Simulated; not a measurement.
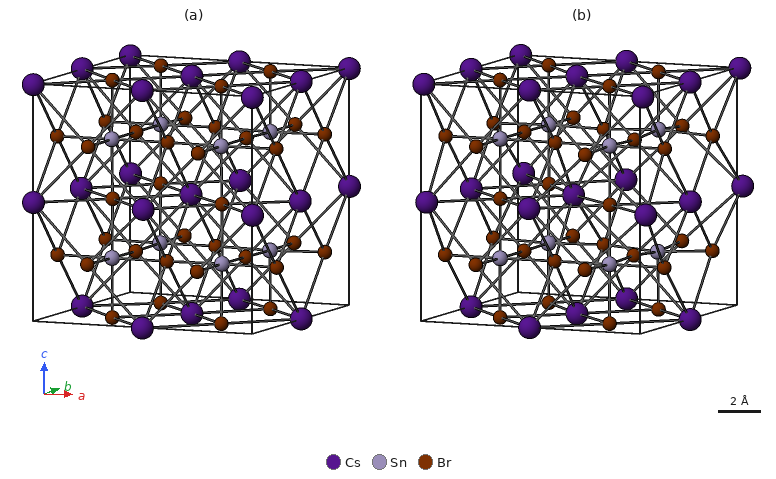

The structure of a defect cell of composition Cs$_{8}$Sn$_{8}$Br$_{23}$ (cell charge +1) before (left) and after (right) a relaxation, at one scale.

The picture is a ball-and-stick view of the cell of the calculation (origin shifted), seen slightly off an axis.

Theory: DFT, PBEsol, PAW, plane waves.

Input file:
```yaml
crystal:
  lattice:
    - [11.500000, 0.000000, 0.000000]
    - [0.000000, 11.500000, 0.000000]
    - [0.000000, 0.000000, 11.500000]
  atoms:
    - { symbol: Cs, position: [0.002584, 0.001135, 0.998808] }
    - { symbol: Cs, position: [0.998938, 0.000067, 0.500405] }
    - { symbol: Cs, position: [0.998532, 0.500209, 0.998287] }
    - { symbol: Cs, position: [0.001274, 0.502332, 0.497782] }
    - { symbol: Cs, position: [0.502232, 0.000495, 0.003194] }
    - { symbol: Cs, position: [0.500263, 0.994608, 0.499961] }
    - { symbol: Cs, position: [0.499931, 0.501170, 0.996414] }
    - { symbol: Cs, position: [0.502102, 0.498878, 0.500301] }
    - { symbol: Sn, position: [0.249489, 0.248829, 0.247825] }
    - { symbol: Sn, position: [0.250456, 0.250576, 0.746682] }
    - { symbol: Sn, position: [0.252824, 0.746309, 0.252535] }
    - { symbol: Sn, position: [0.248493, 0.747410, 0.747710] }
    - { symbol: Sn, position: [0.746634, 0.250532, 0.251180] }
    - { symbol: Sn, position: [0.749605, 0.250177, 0.751018] }
    - { symbol: Sn, position: [0.750394, 0.748678, 0.249881] }
    - { symbol: Sn, position: [0.748744, 0.748564, 0.749746] }
    - { symbol: Br, position: [0.250799, 0.249884, 0.001573] }
    - { symbol: Br, position: [0.248766, 0.748806, 0.999987] }
    - { symbol: Br, position: [0.251790, 0.748024, 0.503611] }
    - { symbol: Br, position: [0.751153, 0.248882, 0.999106] }
    - { symbol: Br, position: [0.750100, 0.250360, 0.501807] }
    - { symbol: Br, position: [0.750308, 0.750636, 0.998808] }
    - { symbol: Br, position: [0.750356, 0.753653, 0.498721] }
    - { symbol: Br, position: [0.001367, 0.248365, 0.252430] }
    - { symbol: Br, position: [0.001196, 0.249198, 0.752587] }
    - { symbol: Br, position: [0.999159, 0.751141, 0.248882] }
    - { symbol: Br, position: [0.003347, 0.750091, 0.750250] }
    - { symbol: Br, position: [0.500199, 0.248602, 0.254397] }
    - { symbol: Br, position: [0.498302, 0.251891, 0.749569] }
    - { symbol: Br, position: [0.500479, 0.750937, 0.249983] }
    - { symbol: Br, position: [0.498968, 0.749976, 0.749462] }
    - { symbol: Br, position: [0.249364, 0.000628, 0.250394] }
    - { symbol: Br, position: [0.253320, 0.998297, 0.751788] }
    - { symbol: Br, position: [0.249189, 0.499099, 0.249469] }
    - { symbol: Br, position: [0.252803, 0.500731, 0.747862] }
    - { symbol: Br, position: [0.747480, 0.998660, 0.247461] }
    - { symbol: Br, position: [0.748655, 0.999438, 0.750007] }
    - { symbol: Br, position: [0.746406, 0.502522, 0.251964] }
    - { symbol: Br, position: [0.750960, 0.499361, 0.748102] }
  symmetry: { detect: false }
kpoints:
  mp_grid: { grid: [1, 1, 1], shift: [0.25, 0.25, 0.25] }
hamiltonian:
  xc: pbesol
total_charge: 1
scf:
  occupations: { method: fermi_dirac, width: 0.01 }
relax:
  f_tol: 0.03
  max_steps: 80
  escape_saddle: false
  adjacent_minimum: "off"
output:
  forces: true
  eigenvalues: true
  populations: true
  charged_corrections: { epsilon: 30 }
```

Command:
```bash
dft run in.yaml --threads 8 --pin off --max-ram 118750MiB --runs-dir r --events-out ev --progress --plain --backend cuda --devices 0,
```

Describe what moved and what it gained.

Answer. The largest move is that of Cs2, 0.28 Å along [−1 −1 0]. Largest moves by element: Cs 0.28 Å, Sn 0.11 Å, Br 0.11 Å. The cell stays as it was. Among the contacts that change: Cs8–Br23 4.091 → 3.797 Å, Cs4–Br23 4.084 → 3.795 Å, Cs2–Br23 4.025 → 3.779 Å, Cs6–Br23 3.994 → 3.776 Å. Bond angles that change, for instance: Cs2–Br19–Cs6 90.3° → 98.2°, Cs6–Br19–Cs8 89.6° → 82.1°, Cs2–Br19–Cs4 89.3° → 82.2°. Over 3 geometry steps the energy falls by 0.278 eV per cell of the calculation. Largest force component: 0.49 eV/Å at the start, 0.021 eV/Å at the end.

Limits of the set-up: the cell is charged, on a uniform background, and energies carry no finite-size correction.

The PBEsol relaxation behind this (39 atoms in its input) needed 4.9 s of wall time on one NVIDIA GB300 GPU, with 8 threads of Arm Neoverse V2. The host was shared with other jobs. The program was a development build.
